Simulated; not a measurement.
Consider Mo.

```yaml
crystal:
  lattice:
    - [2.77427, 0.00000, 0.00000]
    - [-1.38714, 2.40259, 0.00000]
    - [0.00000, 0.00000, 19.29647]
  atoms:
    - { symbol: Mo, position: [0.00000, 0.00000, 0.68723] }
    - { symbol: Mo, position: [0.33333, 0.66667, 0.81168] }
    - { symbol: Mo, position: [0.66667, 0.33333, 0.93690] }
    - { symbol: Mo, position: [0.33333, 0.66667, 0.06310] }
    - { symbol: Mo, position: [0.66667, 0.33333, 0.18832] }
    - { symbol: Mo, position: [0.00000, 0.00000, 0.31277] }
    - { symbol: Mo, position: [0.33333, 0.66667, 0.43756] }
    - { symbol: Mo, position: [0.66667, 0.33333, 0.56244] }
```

Space group P-3m1; a structure generated by program, which may or may not match a known phase; computed without spin polarisation.

Theory: DFT PBE, scalar-relativistic, plane waves, PAW.

### What can the converged valence pseudo-density and electron localisation function tell about the bonding?

Mo–Mo (2.77 Å): the density is about 0.36 e/Å³ at the midpoint; the ELF is about 0.30 at the midpoint.

### Metal or insulator at this level of theory?

It has no gap at the Fermi level at this level of theory.

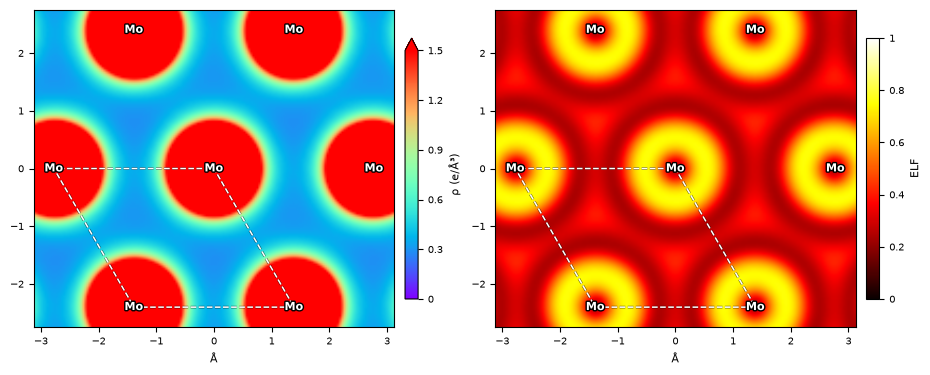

Computed valence pseudo-density and electron localisation function on the (001) plane of the conventional cell, in this order. 

Run time: the PBE cell relaxation behind this (8 atoms in its input) took 1.8 min of wall time on 4 threads of Intel Xeon at 2.5 GHz (Skylake/Cascade Lake), with a peak memory of 0.85 GiB. The command was `dft run input.yaml --threads 4 --pin off --max-ram 8192MiB --backend cpu --events-out ev --progress --plain --runs-dir out`. The host was shared, so the time is rough. The program was a development build.
